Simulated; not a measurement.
VF3 (space group Pm-3m, No. 221): the input geometry of an electronic-structure calculation (not necessarily at equilibrium); the starting structure was generated, so it need not be a known form of this composition.

```
CELL_PARAMETERS angstrom
3.94000 0.00000 0.00000
0.00000 3.94000 0.00000
0.00000 0.00000 3.94000
ATOMIC_POSITIONS crystal
V 0.00000 0.00000 0.00000
F 0.50000 0.00000 0.00000
F 0.00000 0.00000 0.50000
F 0.00000 0.50000 0.00000
```

Bonds are taken as F–V below 2.2 Å; no other contact counts. The graph is simplified in the usual way: terminal and isolated atoms are pruned, two-connected atoms become edges.

What net does this leave?

The result is a uninodal 6-connected, three-periodic net: V is a 6-connected node. F becomes part of the edges. It is the pcu net, known from NaCl, ReO3 and the B-X framework of perovskite. It is a single net, without interpenetration.

| node | links | point symbol | coordination sequence |
| --- | --- | --- | --- |
| V | 6 | 4¹²·6³ | 6 18 38 66 |

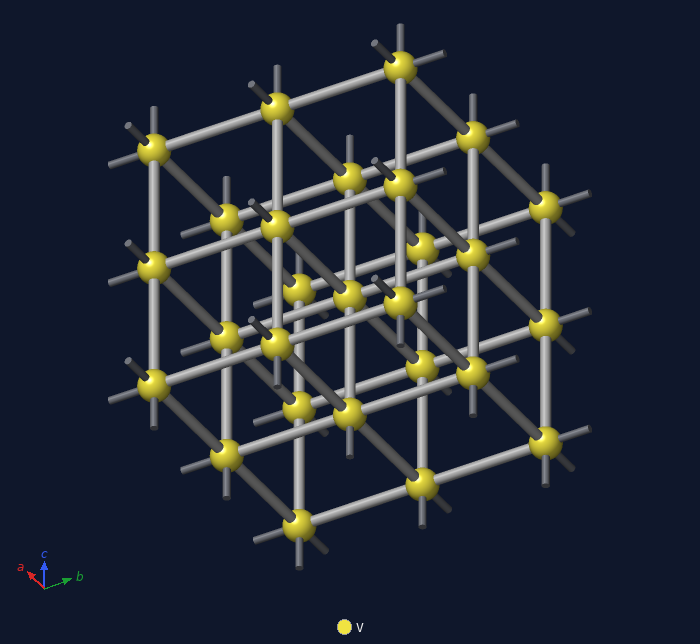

Nodes are coloured by topological kind. Short stubs are edges that leave the cut-out.

Timing: the PBEsol single point behind this (4 atoms in its input) took 1.3 s on 4 threads (processor not recorded). The program was a development build.
